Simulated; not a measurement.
## LaPd3: a changed input and its effect

System: LaPd3 (Pm-3m, 32 atoms in the cell).
Method of the first run: DFT PBE, scalar-relativistic, plane waves, PAW, no spin polarisation.

The structure was built on a prototype by a generator; it need not be a known phase. Text and figures count atoms from 1; the logs count them from 0 in places.

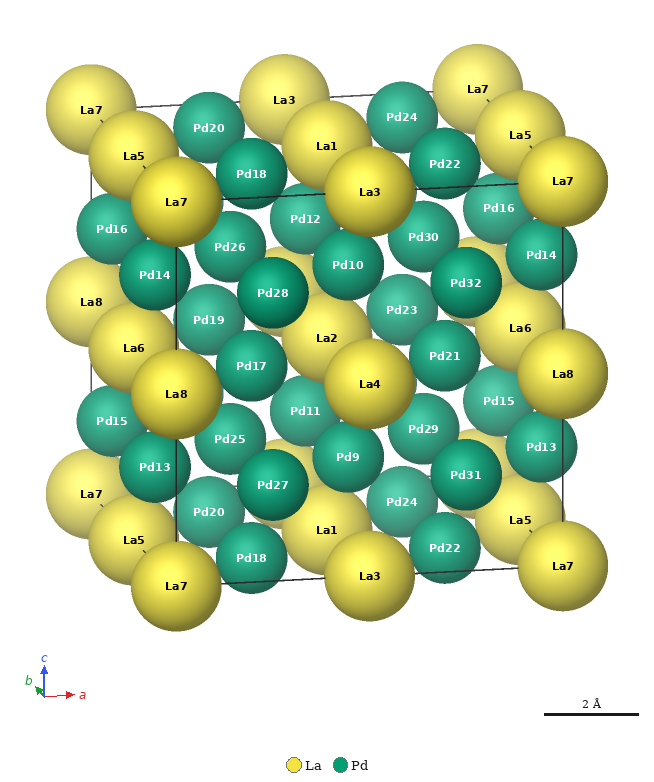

Figure 1. The input geometry (spheres-only view of the cell of the calculation, seen slightly off an axis; atoms are numbered from 1 in the order of the input). An atom can appear more than once, as a periodic image.

## Input, the first run
```yaml
crystal:
  lattice:
    - [8.4600759083, 0.0, 0.0]
    - [0.0, -8.4600759083, 0.0]
    - [0.0, 0.0, -8.4600759083]
  atoms:
    - { symbol: La, position: [0.5, 0.5, 0.0] }
    - { symbol: La, position: [0.5, 0.5, 0.5] }
    - { symbol: La, position: [0.5, 1.0, 0.0] }
    - { symbol: La, position: [0.5, 1.0, 0.5] }
    - { symbol: La, position: [0.0, 0.5, 0.0] }
    - { symbol: La, position: [0.0, 0.5, 0.5] }
    - { symbol: La, position: [0.0, 1.0, 0.0] }
    - { symbol: La, position: [0.0, 1.0, 0.5] }
    - { symbol: Pd, position: [0.5, 0.25, 0.25] }
    - { symbol: Pd, position: [0.5, 0.25, 0.75] }
    - { symbol: Pd, position: [0.5, 0.75, 0.25] }
    - { symbol: Pd, position: [0.5, 0.75, 0.75] }
    - { symbol: Pd, position: [0.0, 0.25, 0.25] }
    - { symbol: Pd, position: [0.0, 0.25, 0.75] }
    - { symbol: Pd, position: [0.0, 0.75, 0.25] }
    - { symbol: Pd, position: [0.0, 0.75, 0.75] }
    - { symbol: Pd, position: [0.25, 0.25, 0.5] }
    - { symbol: Pd, position: [0.25, 0.25, 1.0] }
    - { symbol: Pd, position: [0.25, 0.75, 0.5] }
    - { symbol: Pd, position: [0.25, 0.75, 1.0] }
    - { symbol: Pd, position: [0.75, 0.25, 0.5] }
    - { symbol: Pd, position: [0.75, 0.25, 1.0] }
    - { symbol: Pd, position: [0.75, 0.75, 0.5] }
    - { symbol: Pd, position: [0.75, 0.75, 1.0] }
    - { symbol: Pd, position: [0.25, 0.5, 0.25] }
    - { symbol: Pd, position: [0.25, 0.5, 0.75] }
    - { symbol: Pd, position: [0.25, 1.0, 0.25] }
    - { symbol: Pd, position: [0.25, 1.0, 0.75] }
    - { symbol: Pd, position: [0.75, 0.5, 0.25] }
    - { symbol: Pd, position: [0.75, 0.5, 0.75] }
    - { symbol: Pd, position: [0.75, 1.0, 0.25] }
    - { symbol: Pd, position: [0.75, 1.0, 0.75] }
basis:
  ecutwfc: 420
  xc_grid: 2
kpoints:
  mp_grid: { grid: [3, 3, 3], shift: [0.0, 0.0, 0.0] }
hamiltonian:
  xc: pbe
scf:
  occupations: { method: gaussian, width: 0.05 }
output:
  forces: true
  stress: true
  eigenvalues: true
```

Command:
```bash
dft run input.yaml --threads 8 --pin off --max-ram 14336MiB --backend cpu --events-out ev --progress --plain --runs-dir out
```

Hardware: 8 threads of Intel Xeon (Granite Rapids), 32 GiB of memory available, shared host.

## Output, shortened to warnings, some set-up lines, iterations and results (the first run)
```
Basis set: ecut = 420 eV, 11753 PW (Γ), exchange–correlation on 120×120×120 points (8 copies of the dense FFT grid, shifted against one another)
Symmetry: 384 space group operations
k-points: 4 of 27
Initial density: superposition of atomic densities (neutral atoms: chi_scale 0, normalization atom), corrected by the library's trained network
[...]
SCF iter   1: F=—  HF=-217374.174862 eV  |F-HF|=—  |Δ(HF+E_count)|=         —  Δρ=1.41e-3  dr2=8.47e-3  ethr=1.77e-3  ⟨swp⟩=4.5  Hψ=4065  notcnv=0  defer=80
SCF iter   2: F=—  HF=-217374.167672 eV  |F-HF|=—  |Δ(HF+E_count)|=   7.19e-3  Δρ=7.98e-4  dr2=3.44e-3  ethr=1.63e-6  ⟨swp⟩=3.0  Hψ=2633  notcnv=0  defer=148
SCF iter   3: F=—  HF=-217374.168644 eV  |F-HF|=—  |Δ(HF+E_count)|=   9.72e-4  Δρ=1.53e-4  dr2=1.46e-4  ethr=6.62e-7  ⟨swp⟩=2.0  Hψ=1687  notcnv=0  defer=104
SCF iter   4: F=—  HF=-217374.168368 eV  |F-HF|=—  |Δ(HF+E_count)|=   2.77e-4  Δρ=5.72e-5  dr2=2.35e-5  ethr=2.81e-8  ⟨swp⟩=2.0  Hψ=2091  notcnv=0  defer=104
SCF iter   5: F=—  HF=-217374.168553 eV  |F-HF|=—  |Δ(HF+E_count)|=   1.86e-4  Δρ=1.84e-5  dr2=1.76e-6  ethr=4.51e-9  ⟨swp⟩=2.0  Hψ=1703  notcnv=0  defer=104
SCF iter   6: F=—  HF=-217374.168553 eV  |F-HF|=—  |Δ(HF+E_count)|=   1.56e-7  Δρ=5.60e-6  dr2=1.77e-7  ethr=3.39e-10  ⟨swp⟩=2.0  Hψ=2115  notcnv=0  defer=104
SCF iter   7: F=-217374.168553 eV  HF=-217374.168553 eV  |F-HF|=5.82e-11  |Δ(HF+E_count)|=   2.64e-8  Δρ=1.06e-6  dr2=5.93e-9  ethr=1.92e-11  ⟨swp⟩=10.2  Hψ=4916  notcnv=0
SCF 1 converged in 7 iterations: F = -217374.168553 eV  dr2 = 5.93e-9
SCF converged after 7 iterations
Free energy (F): -217374.168553 eV
Harris-Foulkes:  -217374.168553 eV  (|F-HF|=5.82e-11)
Internal energy: -217374.147605 eV  (E = F + TS)
E sigma→0 (E₀):  -217374.158079 eV
Entropy (-TS):   -0.020949 eV (-0.655 meV/atom)
Fermi energy:    16.778366 eV
--- Per-component energies (eV) ---
  E_band       = -4341.666100
  E_kinetic    = 13934.907444
  E_local      = -53842.140880  (includes V_loc(G=0)·N_el)
  E_nonlocal   = 5984.690890
  E_hartree    = 22158.647682
  E_xc         = -5178.432176
  E_vxc        = -6279.180802  (∫ρ·V_xc dr)
  E_paw        = -133361.758307  (= ΣΔE_a)
  E_vpaw       = -8457.252715  (= ΣTr[D̂ρ^β])
  E_aug_tail   = 0.005772  (compensation charges beyond the density's cutoff)
  E_ewald      = -67070.068031
  E_smearing   = -0.020949  (= −TS)
  E_closure    = -0.000000  (closes the sum)
  Σ components = -217374.168553   (vs F -217374.168553, Δ=0.00e0)
--- Forces (eV/Å), atoms counted from 1 ---
  atom   1  La    -0.00000000     0.00000000     0.00000000
  atom   2  La     0.00000000     0.00000000     0.00000000
  atom   3  La     0.00000000     0.00000000     0.00000000
  atom   4  La    -0.00000000     0.00000000    -0.00000000
  atom   5  La    -0.00000000     0.00000000    -0.00000000
  atom   6  La     0.00000000     0.00000000    -0.00000000
  atom   7  La     0.00000000     0.00000000    -0.00000000
  atom   8  La    -0.00000000     0.00000000    -0.00000000
  atom   9  Pd     0.00000000    -0.00000000     0.00000000
  atom  10  Pd    -0.00000000    -0.00000000     0.00000000
  atom  11  Pd     0.00000000     0.00000000     0.00000000
  atom  12  Pd     0.00000000    -0.00000000    -0.00000000
  atom  13  Pd     0.00000000    -0.00000000    -0.00000000
  atom  14  Pd     0.00000000    -0.00000000     0.00000000
  atom  15  Pd    -0.00000000     0.00000000    -0.00000000
  atom  16  Pd     0.00000000     0.00000000     0.00000000
  atom  17  Pd     0.00000000     0.00000000     0.00000000
  atom  18  Pd     0.00000000     0.00000000    -0.00000000
  atom  19  Pd    -0.00000000    -0.00000000     0.00000000
  atom  20  Pd     0.00000000    -0.00000000     0.00000000
  atom  21  Pd     0.00000000    -0.00000000     0.00000000
  atom  22  Pd    -0.00000000    -0.00000000    -0.00000000
  atom  23  Pd     0.00000000     0.00000000     0.00000000
  atom  24  Pd    -0.00000000     0.00000000    -0.00000000
  atom  25  Pd     0.00000000    -0.00000000     0.00000000
  atom  26  Pd     0.00000000    -0.00000000    -0.00000000
  atom  27  Pd     0.00000000    -0.00000000    -0.00000000
  atom  28  Pd     0.00000000     0.00000000     0.00000000
  atom  29  Pd    -0.00000000     0.00000000     0.00000000
[...]
```

The input of the second run differs as follows (lines with − go, lines with + come):
```diff
-  mp_grid: { grid: [3, 3, 3], shift: [0.0, 0.0, 0.0] }
+  mp_grid: { grid: [3, 3, 3], shift: [0.5, 0.5, 0.5] }
+  dispersion: d3bj
```

Predict how the results change.

The total energies belong to different models, so their difference says nothing on which is more stable or more accurate. The pressure goes from 0.38 to −5.16 GPa. The SCF takes 8 iterations against 7.

## Output, shortened to warnings, some set-up lines, iterations and results (the second run)
```
Basis set: ecut = 420 eV, 11753 PW (Γ), exchange–correlation on 120×120×120 points (8 copies of the dense FFT grid, shifted against one another)
Symmetry: 384 space group operations
k-points: 4 of 27
Initial density: superposition of atomic densities (neutral atoms: chi_scale 0, normalization atom), corrected by the library's trained network
[...]
SCF iter   1: F=—  HF=-217393.792886 eV  |F-HF|=—  |Δ(HF+E_count)|=         —  Δρ=1.34e-3  dr2=9.92e-3  ethr=1.77e-3  ⟨swp⟩=4.5  Hψ=4119  notcnv=0  defer=59
SCF iter   2: F=—  HF=-217393.785538 eV  |F-HF|=—  |Δ(HF+E_count)|=   7.35e-3  Δρ=8.15e-4  dr2=5.18e-3  ethr=1.91e-6  ⟨swp⟩=3.0  Hψ=2544  notcnv=0  defer=98
SCF iter   3: F=—  HF=-217393.786024 eV  |F-HF|=—  |Δ(HF+E_count)|=   4.87e-4  Δρ=2.81e-4  dr2=4.86e-4  ethr=9.95e-7  ⟨swp⟩=2.0  Hψ=1588  notcnv=0  defer=98
SCF iter   4: F=—  HF=-217393.786041 eV  |F-HF|=—  |Δ(HF+E_count)|=   1.64e-5  Δρ=1.31e-4  dr2=1.47e-4  ethr=9.34e-8  ⟨swp⟩=2.0  Hψ=2109  notcnv=0  defer=98
SCF iter   5: F=—  HF=-217393.785813 eV  |F-HF|=—  |Δ(HF+E_count)|=   2.28e-4  Δρ=4.23e-5  dr2=2.50e-5  ethr=2.82e-8  ⟨swp⟩=2.0  Hψ=1700  notcnv=0  defer=98
SCF iter   6: F=—  HF=-217393.786047 eV  |F-HF|=—  |Δ(HF+E_count)|=   2.34e-4  Δρ=1.52e-5  dr2=2.85e-6  ethr=4.80e-9  ⟨swp⟩=2.0  Hψ=1588  notcnv=0  defer=98
SCF iter   7: F=—  HF=-217393.786046 eV  |F-HF|=—  |Δ(HF+E_count)|=   4.50e-7  Δρ=3.97e-6  dr2=1.45e-7  ethr=5.48e-10  ⟨swp⟩=2.0  Hψ=1970  notcnv=0  defer=98
SCF iter   8: F=-217393.786046 eV  HF=-217393.786046 eV  |F-HF|=9.90e-10  |Δ(HF+E_count)|=   2.63e-8  Δρ=7.82e-7  dr2=4.35e-9  ethr=1.92e-11  ⟨swp⟩=9.5  Hψ=5155  notcnv=0
SCF 1 converged in 8 iterations: F = -217393.786046 eV  dr2 = 4.35e-9
SCF converged after 8 iterations
Free energy (F): -217393.786046 eV
Harris-Foulkes:  -217393.786046 eV  (|F-HF|=9.90e-10)
Internal energy: -217393.760971 eV  (E = F + TS)
E sigma→0 (E₀):  -217393.773509 eV
Entropy (-TS):   -0.025075 eV (-0.784 meV/atom)
Fermi energy:    16.880656 eV
--- Per-component energies (eV) ---
  E_band       = -4343.918249
  E_kinetic    = 13933.118548
  E_local      = -53839.560848  (includes V_loc(G=0)·N_el)
  E_nonlocal   = 5984.416028
  E_hartree    = 22156.662683
  E_xc         = -5178.116799
  E_vxc        = -6278.785075  (∫ρ·V_xc dr)
  E_paw        = -133361.303712  (= ΣΔE_a)
  E_vpaw       = -8456.446718  (= ΣTr[D̂ρ^β])
  E_aug_tail   = 0.005772  (compensation charges beyond the density's cutoff)
  E_ewald      = -67070.068031
  E_disp       = -18.914614  (pairwise vdW)
  E_smearing   = -0.025075  (= −TS)
  E_closure    = -0.000000  (closes the sum)
  Σ components = -217393.786046   (vs F -217393.786046, Δ=0.00e0)
--- Forces (eV/Å), atoms counted from 1 ---
  atom   1  La    -0.00000000     0.00000000     0.00000000
  atom   2  La    -0.00000000     0.00000000     0.00000000
  atom   3  La     0.00000000     0.00000000    -0.00000000
  atom   4  La     0.00000000     0.00000000    -0.00000000
  atom   5  La    -0.00000000     0.00000000    -0.00000000
  atom   6  La     0.00000000     0.00000000    -0.00000000
  atom   7  La     0.00000000     0.00000000    -0.00000000
  atom   8  La     0.00000000     0.00000000     0.00000000
  atom   9  Pd    -0.00000000     0.00000000     0.00000000
  atom  10  Pd    -0.00000000     0.00000000    -0.00000000
  atom  11  Pd    -0.00000000    -0.00000000    -0.00000000
  atom  12  Pd    -0.00000000    -0.00000000    -0.00000000
  atom  13  Pd     0.00000000     0.00000000     0.00000000
  atom  14  Pd     0.00000000     0.00000000    -0.00000000
  atom  15  Pd     0.00000000    -0.00000000     0.00000000
  atom  16  Pd     0.00000000    -0.00000000     0.00000000
  atom  17  Pd    -0.00000000     0.00000000    -0.00000000
  atom  18  Pd     0.00000000     0.00000000     0.00000000
  atom  19  Pd     0.00000000    -0.00000000    -0.00000000
  atom  20  Pd    -0.00000000     0.00000000    -0.00000000
  atom  21  Pd    -0.00000000    -0.00000000    -0.00000000
  atom  22  Pd    -0.00000000    -0.00000000     0.00000000
  atom  23  Pd    -0.00000000     0.00000000    -0.00000000
  atom  24  Pd    -0.00000000    -0.00000000    -0.00000000
  atom  25  Pd     0.00000000    -0.00000000    -0.00000000
  atom  26  Pd     0.00000000    -0.00000000     0.00000000
  atom  27  Pd    -0.00000000     0.00000000     0.00000000
  atom  28  Pd    -0.00000000    -0.00000000    -0.00000000
  atom  29  Pd    -0.00000000     0.00000000    -0.00000000
[...]
```

## The two runs side by side

| quantity | the first run | the second run |
| --- | --- | --- |
| outcome | converged | converged |
| free energy per atom (eV) | −6792.9428 | −6793.5558 |
| energy per atom, smearing taken to zero (eV) | −6792.9424 | −6793.5554 |
| gap on the mesh (eV) | 0.00 | 0.00 |
| pressure (GPa) | 0.38 | −5.16 |
| largest force (eV/Å) | 0.000 | 0.000 |
| SCF iterations | 7 | 8 |
| irreducible k-points | 4 | 4 |
| plane waves at Γ | 11753 | 11753 |
| wall time (shared host) | 4.8 s | 4.6 s |

For the second run: The cell is under a tension of 5.2 GPa at this level, so it is not at its volume of zero pressure.
